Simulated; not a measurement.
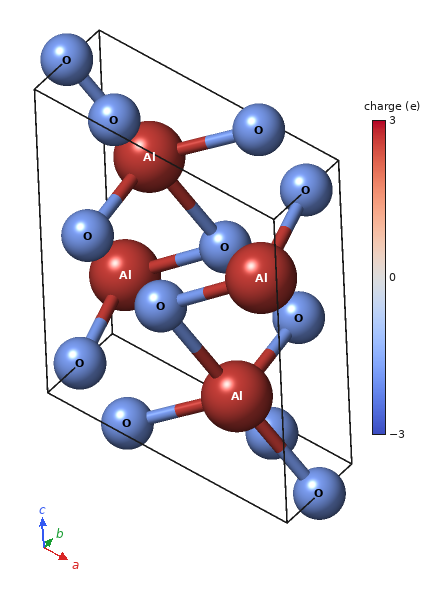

The crystal in a ball-and-stick representation, seen slightly off an axis. The edges of the simulation cell are marked. The atoms of this Al2O3 cell are coloured by their Bader charge.

Setup: DFT r2SCAN, scalar-relativistic, plane waves, PAW; E_cut = 500 eV, the zone sampled with 6×6×6 points, Gaussian smearing of 0.02 eV, no spin polarisation.

**Give the charges by element.**

Most positive: Al; most negative: O. Charges: about Al +2.6 e; O -1.7 e.

The initial geometry was a structure type filled with these elements by a generator (whether the compound takes this form wasn't checked). Earlier steps of the study, as a rule a relaxation of our own, may have changed the cell and positions, so they can lie some per cent off the listed ones. It was the input of a calculation with the program.

At this level of theory the run's own cell isn't at rest (stretched, at -7 GPa), so its distances can differ from those at equilibrium, the more so the softer the solid.

The r2SCAN single point behind this (10 atoms in its input) took 53 s of wall time on 4 threads of Arm Neoverse V2, with a peak memory of 1 GiB. The host was shared, so the time is rough. The program was a development build.
